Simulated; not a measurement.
## Electronic structure of CuO in real space

```xyz
4
Lattice="3.4892 0.0000 0.0000 0.0000 3.4892 0.0000 0.0000 0.0000 4.3440" Properties=species:S:1:pos:R:3 pbc="T T T"
Cu    0.0000    1.7446    0.0000
Cu    1.7446    0.0000    2.1720
O     0.0000    0.0000    1.0860
O     0.0000    0.0000    3.2580
```

Space group P4₂/mmc; a generated structure, not necessarily the stable one; built by placing these elements on a known structure type; computed pressure about −4 GPa in this cell.

Level of theory: Kohn-Sham DFT of a periodic cell, RPBE, built-in PAW.

The density is the valence pseudo-density of a PAW calculation; it isn't the true density close to the nuclei.

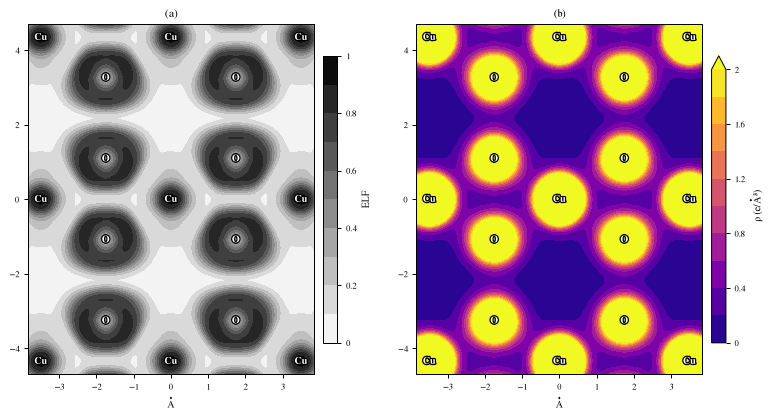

Figure 1. (a) electron localisation function; (b) valence charge density (pseudo) on the (010) plane of the conventional cell.

**Read the bonding off the picture.**

- The section cuts through Cu and O sites.
- Cu–O (2.05 Å): ρ at the midpoint is about 0.5 e/Å³; the ELF peaks at about 0.85 in the valence shell of O, 0.6 Å from its nucleus, and is about 0.20 at the midpoint; no localised pair shows between them.
- Between the atoms the lowest density in this plane is 0.01 e/Å³.
- The features right at Cu lie inside the PAW spheres, where the map follows smoothed inner orbitals and isn't to be read closely.

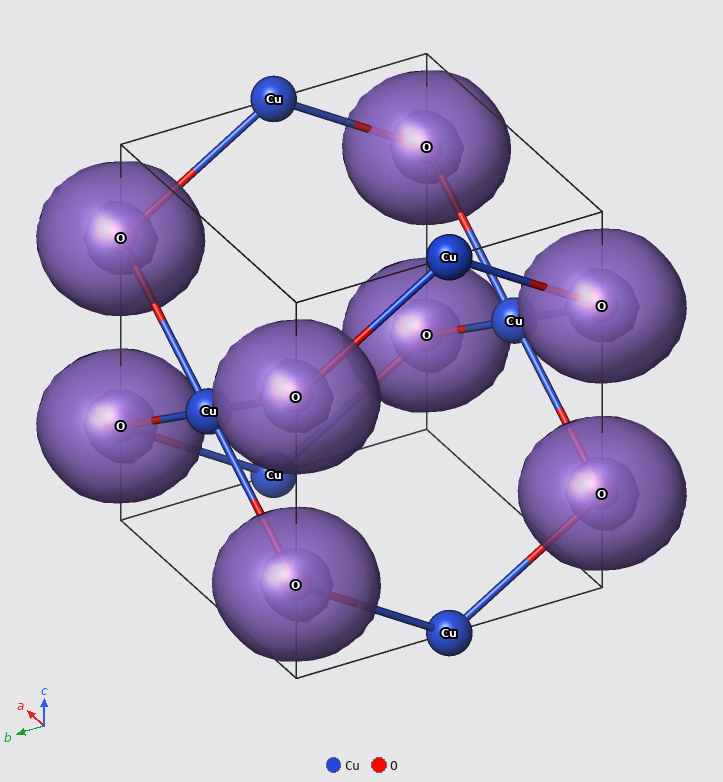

Figure 2. Isosurface of the ELF at 0.7 (purple), seen at an oblique angle. Core shells and regions of very low density are left out. Sticks mark near contacts.

**What do the ELF domains correspond to?**

The surface consists of two regions wrapped around O (the valence shell of each), counted in one cell of 4 atoms. Regions shared between cells count once.

**Does the calculation give a band gap?**

It has no gap at the Fermi level in this calculation; for some compounds with open d or f shells that is a failure of the functional, or of the magnetic order tried, and not a property.

Run time: the RPBE single point behind this (4 atoms in its input) took 3.6 s (wall time) on 2 threads of Arm Neoverse V1, with a peak memory of 0.37 GiB. Launch command: `dft run input.yaml --threads 2 --pin off --max-ram 5632MiB --backend cpu --events-out ev --progress --plain --runs-dir out`. The host was shared, so the time is rough. The program was a development build.
